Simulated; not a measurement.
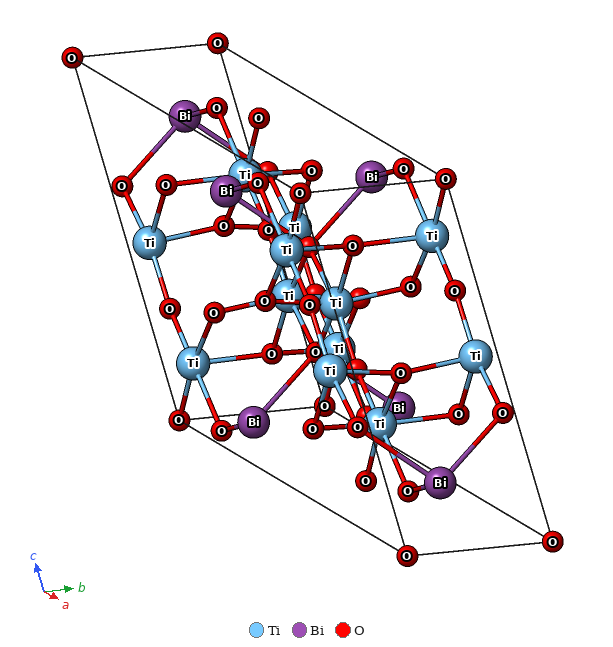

This ball-and-stick model is shown slightly off an axis. The lines enclose the conventional unit cell; boundary atoms appear with their images.

Cell: a = 14.64 Å, b = 3.80 Å, c = 10.15 Å, α = 90.00°, β = 132.59°, γ = 90.00°.

Pairs joined by sticks: Bi–O up to 2.78 Å, O–Ti up to 2.46 Å (cut-off distances).

The composition is Ti4Bi2O11.

> What are the crystal system and the lattice centring?

Base-centred monoclinic.

> How many neighbours does Ti have, and of what kind?

Six O at about 1.8 to 2.2 Å. Some metal-metal contacts may not be counted.

> In how many dimensions do the bonds extend?

The bonds build a three-dimensional framework.

The model was built from a structure as deposited in the Crystallography Open Database. Earlier steps of the study may have refined or changed the cell and positions. It went into a calculation with the program.

The run behind this (34 atoms in its input) took 23 min of wall time on 4 threads of Arm Neoverse V1, with a peak memory of 3.4 GiB. The host was shared with other jobs. The program was a development build.
